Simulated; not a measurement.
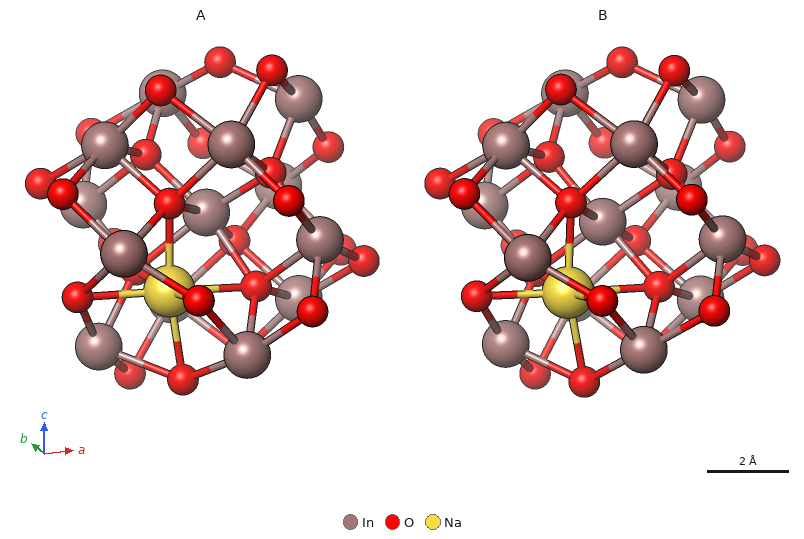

Two geometries of a defect cell of composition In₃₂O₄₈Na (cell charge +1), drawn at one scale. One is the start of a relaxation, the other its converged end. Style: ball-and-stick. Shown: the atoms within 5.0 Å of the atom that moves most (axes of the cell of the calculation (origin shifted)), slightly off an axis.

These are results of DFT, PBEsol, PAW, plane waves, not measurements. Settings: plane-wave cutoff 420 eV; k-point mesh 1 × 1 × 1; mesh shifted by (0.25, 0.25, 0.25); no spin polarisation; atoms relaxed in a fixed cell; force threshold 0.03 eV/Å; at most 80 steps.

Question: Which of the two is the end point?

Answer: Structure A is the relaxed one. The largest move is that of an In atom, 0.31 Å along [1 1 1]. By element the largest moves are In 0.31 Å, Na 0.13 Å, O 0.12 Å. The lattice vectors keep their values. Some distances before and after: In–Na 2.266 → 2.583 Å, In–Na 2.389 → 2.591 Å, In–Na 2.421 → 2.583 Å, Na–O 2.406 → 2.267 Å. Bond angles that change, for instance: In–O–In 124.5° → 138.3°, O–In–O 179.3° → 165.9°, In–O–In 125.7° → 138.3°. After 4 geometry steps the energy has fallen by 2.241 eV per cell of the calculation. Largest force component: 3.1 eV/Å at the start, 0.013 eV/Å at the end. Cost: 5.1 s on 1 × NVIDIA GB200 with 8 threads of Arm Neoverse-V2, peak memory 1.9 GiB.

Limits of the set-up: the cell is charged, on a uniform background, and energies carry no finite-size correction.
